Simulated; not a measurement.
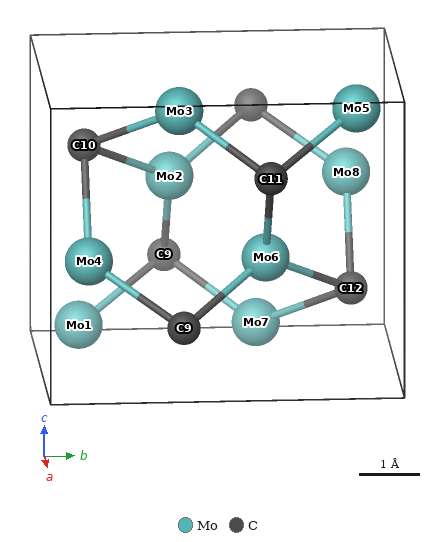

*The input geometry (ball-and-stick view of the cell of the calculation, seen at an oblique angle; atoms are numbered from 1 in the order of the input).*

## Mo2C: geometry relaxation (part 1 of 2)

The run: geometry relaxation of Mo2C (Pbcn, 12 atoms in the cell). Method and program: DFT, PBE, plane-wave PAW, default files, scalar-relativistic, no spin polarisation.

Its volume is 0.98 times that of the source entry. It belongs to a series of runs on one base structure; here: volume scaled by 0.98, ions relaxed. Figures and captions count atoms from 1; the log counts them from 0 in places.

Output
```
Warning: output.stress: scf.convergence.dr2_threshold = 1e-7 eV (the SCF's general default) is looser than the 1.2e-9 eV advised for a printed stress (1e-10 eV for each atom of the cell: 12). What an SCF threshold leaves in a stress goes as its square root, and in the free energy as the threshold itself, and one threshold admits the most on a small cell: of the crystals measured, under no hybrid functional and no lock of the moments, on runs that ended without the residual-converged pass, on stresses that held no estimate of that error, the worst erred by over 100 MPa in a component at 1e-7 eV an atom and by under 5 at 1e-10. Every solve of this run answers to scf.convergence.dr2_threshold, and the tensor of one is reported: a single SCF on the reported geometry and on this run's grids (its basis.xc_grid and basis.ecutrho_ratio typed), with scf.convergence.dr2_threshold at 1.2e-9 eV or tighter, prints it and tightens no other solve. Else set scf.convergence.dr2_threshold to 1.2e-9 eV or tighter. The threshold is an SCF's pass mark: one that does not reach it within its budget of iterations ends unconverged, or closes short of it on a stop that the run arms, and scf.convergence.dr2_threshold's page says what that costs each kind of run
Mo: output.efg is read without spin–orbit coupling, which moves field gradients at and beside such atoms by some per cent and up to a factor of two; PAW files take it under magnetization.noncollinear and magnetization.spin_orbit
Engine: dft, x86_64-unknown-linux-gnu
Pseudopotentials: kind: paw
Pseudopotential: Mo, paw, valence charge 14, recommended cutoff 420 eV (normal), Mo.paw
Pseudopotential: C, paw, valence charge 4, recommended cutoff 420 eV (normal), C.paw
Functional definition: PBE
  parameter kappa = 0.804
  parameter beta = 0.06672455060314922
  exchange = pbe_x(kappa = kappa, mu = beta*pi^2/3)
  correlation = pbe_c(beta = beta)
Crystal: 12 atoms, lattice volume = 145.660 Å³
Basis set: ecut = 420 eV, 2843 PW (Γ), exchange–correlation on 64×90×72 points (8 copies of the dense FFT grid, shifted against one another)
Bands: 77, of which v1, the nominal top of the filled ones, is band 64 counted from 1 (63 counted from 0)
Symmetry: 8 space group operations
Space group: Pbcn (ITA 60), of the structure as read, at distance tolerance 5.3e-5 Å
k-points: 100 of 567
Non-local potential: Mo, projectors of the file, l = 0: 3, l = 1: 2, l = 2: 2, l = 3: 1
Non-local potential: C, projectors of the file, l = 0: 2, l = 1: 2, l = 2: 1
PAW form: soft (Blöchl's): semilocal exchange-correlation on the pseudo side does not see the compensation charge
PAW one-centre angular grid: Mo, 590 points (default); XC on 64 Gauss nodes
PAW one-centre angular grid: C, 110 points (default); XC on 64 Gauss nodes
Initial density: superposition of atomic densities (neutral atoms: chi_scale 0, normalization atom), corrected by the library's trained network
Initial wavefunctions: pseudopotential atomic-orbital guess
Functional: x = pbe(κ = 0.804, μ = 0.2195149727645171), c = pbe(β = 0.06672455060314922)
SCF iter   1: F=—  HF=-40653.532627 eV  |F-HF|=—  |Δ(HF+E_count)|=         —  Δρ=5.67e-3  dr2=2.15e-2  ethr=1.77e-3  ⟨swp⟩=6.0  Hψ=26631  notcnv=0  defer=33
preconditioner: auto → Kerker (q_TF=auto, 2.670 Å⁻¹)  [metal: Δε(μ)=0.005 eV  Ē_g=6.156 eV  σ=0.050 eV  W_gap=0.02  n_scr=42 (ndim 8)  ℏωp=24.6 eV  f_vac=0.000  D(μ)=6.39/eV (n_scr^D=56)]
SCF iter   2: F=—  HF=-40653.533681 eV  |F-HF|=—  |Δ(HF+E_count)|=   1.05e-3  Δρ=3.09e-3  dr2=6.09e-3  ethr=1.68e-5  ⟨swp⟩=2.5  Hψ=12798  notcnv=0  defer=47
SCF iter   3: F=—  HF=-40653.534821 eV  |F-HF|=—  |Δ(HF+E_count)|=   1.14e-3  Δρ=3.95e-4  dr2=1.29e-4  ethr=4.76e-6  ⟨swp⟩=2.0  Hψ=10376  notcnv=0  defer=47
iter 4 did not close the SCF: its close was put off for the readings that it lacked (scf_convergence_deferred on its scf_iter line)
SCF iter   4: F=-40653.534839 eV  HF=-40653.534839 eV  |F-HF|=4.60e-8  |Δ(HF+E_count)|=   1.83e-5  Δρ=6.15e-5  dr2=3.32e-6  ethr=1.01e-7  ⟨swp⟩=2.3  Hψ=11811  notcnv=0  defer=47
iter 5 did not close the SCF: its close was put off for the readings that it lacked (scf_convergence_deferred on its scf_iter line)
SCF iter   5: F=-40653.534839 eV  HF=-40653.534839 eV  |F-HF|=1.18e-8  |Δ(HF+E_count)|=   4.31e-7  Δρ=1.30e-5  dr2=1.73e-7  ethr=2.60e-9  ⟨swp⟩=2.4  Hψ=11291  notcnv=0  defer=47
SCF iter   6: F=-40653.534839 eV  HF=-40653.534839 eV  |F-HF|=2.01e-9  |Δ(HF+E_count)|=   1.17e-8  Δρ=2.17e-6  dr2=6.73e-9  ethr=1.35e-10  ⟨swp⟩=1.1  Hψ=19232  notcnv=0
SCF 1 converged in 6 iterations: F = -40653.534839 eV  dr2 = 6.73e-9
  greatest PAW one-centre occupation: 0.998 electrons in one spin orbital (limit 2), on the Mo atom at site 5 (counted from 0), in its partial waves of l = 0
relax step   1: F+E_penalty+E_count = -40653.53483927 eV  Δ(F+E_penalty+E_count) = +0.000e0 eV  max|allowed force component| = 6.980e-2 eV/Å  Δτ_max = 0.0000 Å  (6 SCF iters, dr2 threshold 1.00e-5 eV, accepted)
Initial density: handed on by an earlier stage of this run
Initial wavefunctions: those handed on with the density
iter 1 solved again at ethr=7.22e-7 eV; its pass at ethr=3.10e-3 eV (dr2=9.24e-4 eV) is discarded
SCF iter   1: F=—  HF=-40653.535786 eV  |F-HF|=—  |Δ(HF+E_count)|=         —  Δρ=9.06e-4  dr2=8.61e-4  ethr=7.22e-7  ⟨swp⟩=2.0  Hψ=21805  notcnv=0  defer=150
preconditioner: auto → Kerker (q_TF=auto, 2.670 Å⁻¹)  [metal: Δε(μ)=0.001 eV  Ē_g=6.160 eV  σ=0.050 eV  W_gap=0.00  n_scr=42 (ndim 8)  ℏωp=24.6 eV  f_vac=0.000  D(μ)=6.45/eV (n_scr^D=56)]
SCF iter   2: F=—  HF=-40653.535676 eV  |F-HF|=—  |Δ(HF+E_count)|=   1.11e-4  Δρ=5.30e-4  dr2=2.82e-4  ethr=6.73e-7  ⟨swp⟩=1.2  Hψ=7570  notcnv=0  defer=150
SCF iter   3: F=—  HF=-40653.535626 eV  |F-HF|=—  |Δ(HF+E_count)|=   4.95e-5  Δρ=8.62e-5  dr2=1.15e-5  ethr=2.20e-7  ⟨swp⟩=2.6  Hψ=12410  notcnv=0  defer=150
SCF iter   4: F=—  HF=-40653.535763 eV  |F-HF|=—  |Δ(HF+E_count)|=   1.37e-4  Δρ=2.09e-5  dr2=5.94e-7  ethr=8.99e-9  ⟨swp⟩=2.0  Hψ=10308  notcnv=0  defer=150
iter 5 did not close the SCF: its close was put off for the readings that it lacked (scf_convergence_deferred on its scf_iter line)
SCF iter   5: F=-40653.535763 eV  HF=-40653.535763 eV  |F-HF|=9.52e-9  |Δ(HF+E_count)|=   9.56e-8  Δρ=3.34e-6  dr2=1.99e-8  ethr=4.64e-10  ⟨swp⟩=2.0  Hψ=10652  notcnv=0  defer=150
SCF iter   6: F=-40653.535763 eV  HF=-40653.535763 eV  |F-HF|=5.82e-11  |Δ(HF+E_count)|=   3.03e-9  Δρ=6.03e-7  dr2=4.29e-10  ethr=1.56e-11  ⟨swp⟩=2.0  Hψ=23074  notcnv=0
SCF 2 converged in 6 iterations: F = -40653.535763 eV  dr2 = 4.29e-10
relax step   2: F+E_penalty+E_count = -40653.53576333 eV  Δ(F+E_penalty+E_count) = -9.241e-4 eV  max|allowed force component| = 2.922e-2 eV/Å  Δτ_max = 0.0057 Å  (6 SCF iters, accepted)
SCF iter   1: F=—  HF=-40653.535915 eV  |F-HF|=—  |Δ(HF+E_count)|=         —  Δρ=2.79e-4  dr2=6.89e-5  ethr=7.77e-7  ⟨swp⟩=2.0  Hψ=12952  notcnv=0  defer=145
preconditioner: auto → Kerker (q_TF=auto, 2.670 Å⁻¹)  [metal: Δε(μ)=0.002 eV  Ē_g=6.163 eV  σ=0.050 eV  W_gap=0.01  n_scr=42 (ndim 8)  ℏωp=24.6 eV  f_vac=0.000  D(μ)=6.46/eV (n_scr^D=56)]
SCF iter   2: F=—  HF=-40653.536053 eV  |F-HF|=—  |Δ(HF+E_count)|=   1.38e-4  Δρ=1.68e-4  dr2=2.53e-5  ethr=5.39e-8  ⟨swp⟩=1.0  Hψ=8904  notcnv=0  defer=145
SCF iter   3: F=—  HF=-40653.536049 eV  |F-HF|=—  |Δ(HF+E_count)|=   4.49e-6  Δρ=1.46e-5  dr2=1.37e-7  ethr=1.97e-8  ⟨swp⟩=2.0  Hψ=10880  notcnv=0  defer=145
iter 4 did not close the SCF: its close was put off for the readings that it lacked (scf_convergence_deferred on its scf_iter line)
SCF iter   4: F=-40653.536049 eV  HF=-40653.536049 eV  |F-HF|=7.42e-10  |Δ(HF+E_count)|=   2.74e-8  Δρ=3.82e-6  dr2=1.18e-8  ethr=1.07e-10  ⟨swp⟩=2.1  Hψ=13976  notcnv=0  defer=145
iter 5 did not close the SCF: its close was put off for the readings that it lacked (scf_convergence_deferred on its scf_iter line)
SCF iter   5: F=-40653.536049 eV  HF=-40653.536049 eV  |F-HF|=1.09e-10  |Δ(HF+E_count)|=   2.04e-9  Δρ=7.56e-7  dr2=6.92e-10  ethr=9.22e-12  ⟨swp⟩=2.6  Hψ=12239  notcnv=0  defer=145
SCF iter   6: F=-40653.536049 eV  HF=-40653.536049 eV  |F-HF|=7.28e-12  |Δ(HF+E_count)|=  7.28e-12  Δρ=1.29e-7  dr2=2.11e-11  ethr=1.00e-12  ⟨swp⟩=1.0  Hψ=15864  notcnv=0
SCF 3 converged in 6 iterations: F = -40653.536049 eV  dr2 = 2.11e-11
  greatest PAW one-centre occupation: 0.998 electrons in one spin orbital (limit 2), on the Mo atom at site 7 (counted from 0), in its partial waves of l = 0
relax step   3: F+E_penalty+E_count = -40653.53604885 eV  Δ(F+E_penalty+E_count) = -2.855e-4 eV  max|allowed force component| = 6.018e-3 eV/Å  Δτ_max = 0.0018 Å  (6 SCF iters, accepted)
```

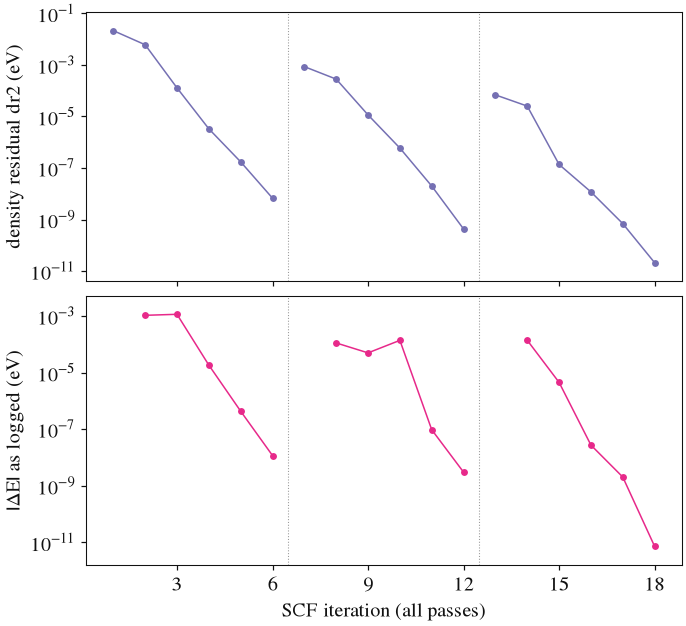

*Convergence of the self-consistent field: density residual dr2 and size of the energy change against the SCF iteration. The dotted lines part the SCF passes of the relaxation: geometry steps, rejected trials and re-solves on a re-selected basis.*

The passes take 6, 6 and 6 iterations.

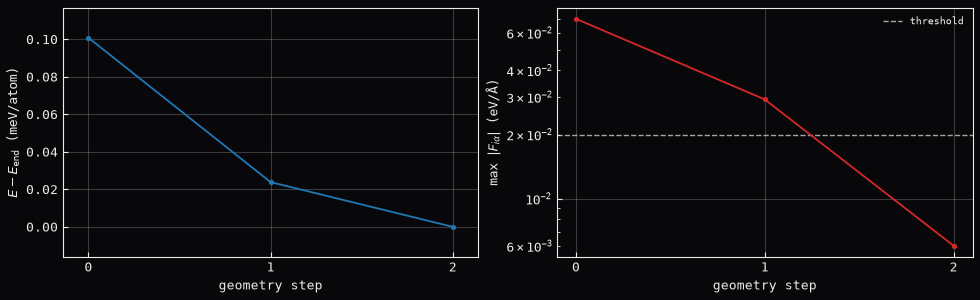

*Progress of the relaxation, step by step (the first geometry is step 0 here and step 1 in the log).*

After 2 geometry steps the energy has fallen by 0.1 meV per atom. Largest force component: 0.07 eV/Å at the start, 0.006 eV/Å at the end. The largest moves, 0.005 Å, are those of 8 atoms (Mo1, Mo2, Mo3, Mo4 and others). By element the largest moves are Mo 0.005 Å, C 0.002 Å. The cell doesn't change. The space group stays Pbcn (No. 60). (Atoms are counted from 1 in the order of the input.)

```
NSCF: frozen V_eff on 100 k-points
the band table was solved once a step of the walk had ended and its energy, with any forces and stress, was formed, with the checks that follow a solve (29184 applications of the Hamiltonian). They found nothing against the state; the energy, forces and stress were not computed again (output.eigenvalues in the input reference)
SCF converged after 6 iterations
Free energy (F): -40653.536049 eV
Harris-Foulkes:  -40653.536049 eV  (|F-HF|=7.28e-12)
Internal energy: -40653.482498 eV  (E = F + TS)
E sigma→0 (E₀):  -40653.509273 eV
Entropy (-TS):   -0.053551 eV (-4.463 meV/atom)
Fermi energy:    20.389725 eV
--- Per-component energies (eV) ---
  E_band       = -375.216053
  E_kinetic    = 3901.488956
  E_local      = -6705.002999  (includes V_loc(G=0)·N_el)
  E_nonlocal   = 1244.806736
  E_hartree    = 2220.043161
  E_xc         = -1668.745466
  E_vxc        = -2082.136218  (∫ρ·V_xc dr)
  E_paw        = -26004.567798  (= ΣΔE_a)
  E_vpaw       = -1174.459032  (= ΣTr[D̂ρ^β])
  E_aug_tail   = 0.000260  (compensation charges beyond the density's cutoff)
  E_ewald      = -13641.505348
  E_smearing   = -0.053551  (= −TS)
  E_closure    = 0.000000  (closes the sum)
  Σ components = -40653.536049   (vs F -40653.536049, Δ=0.00e0)
--- Forces (eV/Å), atoms counted from 1 ---
  atom   1  Mo    -0.00167087    -0.00468024     0.00601796
  atom   2  Mo     0.00167087     0.00468024     0.00601796
  atom   3  Mo    -0.00167087     0.00468024    -0.00601796
  atom   4  Mo     0.00167087    -0.00468024    -0.00601796
  atom   5  Mo     0.00167087     0.00468024    -0.00601796
  atom   6  Mo    -0.00167087    -0.00468024    -0.00601796
  atom   7  Mo     0.00167087    -0.00468024     0.00601796
  atom   8  Mo    -0.00167087     0.00468024     0.00601796
  atom   9  C      0.00000000     0.00222705     0.00000000
  atom  10  C     -0.00000000    -0.00222705    -0.00000000
  atom  11  C      0.00000000    -0.00222705     0.00000000
  atom  12  C      0.00000000     0.00222705     0.00000000
  max |Σ_I F_I| component: 5.20e-18 eV/Å
--- Stress (GPa, compression-positive) ---
        9.357136       0.000000       0.000000
        0.000000      10.140796       0.000000
        0.000000       0.000000       9.060425
  P = ⅓ Tr σ = 9.5195 GPa (95.195 kbar)
```

Run time: the run behind this (12 atoms in its input) took 22 s of wall time on 4 threads of Intel Xeon 6975P-C (Granite Rapids), with a peak memory of 1.3 GiB. Launch command: `dft run input.yaml --threads 4 --pin off --max-ram 8192MiB --backend cpu --events-out ev --progress --plain --runs-dir out`. The host was shared with other jobs. The program was a development build.
